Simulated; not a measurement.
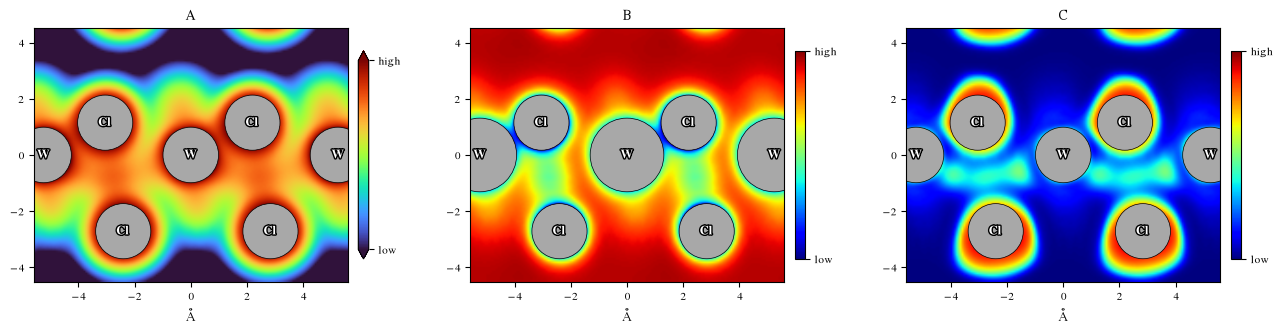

WCl$_{2}$: 3 fields on the (010) plane of the conventional cell, with unlabelled colour scales. Grey discs cover the atomic cores.

Space group P2₁/m; a generated structure, not necessarily the stable one.

Theory: DFT PBE, scalar-relativistic, plane waves, PAW.

```yaml
crystal:
  lattice:
    - [5.23507, 0.00000, 0.22772]
    - [0.00000, -3.02141, 0.00000]
    - [0.30376, 0.00000, -8.32098]
  atoms:
    - { symbol: W, position: [0.26554, 0.25000, 0.04730] }
    - { symbol: W, position: [0.73446, 0.75000, 0.95270] }
    - { symbol: Cl, position: [0.80320, 0.25000, 0.72140] }
    - { symbol: Cl, position: [0.19680, 0.75000, 0.27860] }
    - { symbol: Cl, position: [0.68578, 0.25000, 0.18540] }
    - { symbol: Cl, position: [0.31422, 0.75000, 0.81460] }
```

Match the panels to the quantities (electron localisation function, electrostatic potential energy of an electron and valence pseudo-density).

Answer. Panel A: valence pseudo-density. Panel B: electrostatic potential energy of an electron (low next to the atoms, rising into the space between them). Panel C: electron localisation function. From the grid: W–Cl (2.48 Å): ρ is about 0.48 e/Å³ halfway; the ELF peaks at about 0.85 in the valence shell of Cl, 0.7 Å from its nucleus, and is about 0.30 at the midpoint.

Time and hardware: the PBE cell relaxation behind this (6 atoms in its input) took 6.9 min of wall time on 3 threads of AMD EPYC (Zen 3), with a peak memory of 0.65 GiB. Command: `dft run input.yaml --threads 3 --pin off --max-ram 7680MiB --backend cpu --events-out ev --progress --plain --runs-dir out`. The host was shared, so the time is rough. The program was a development build.
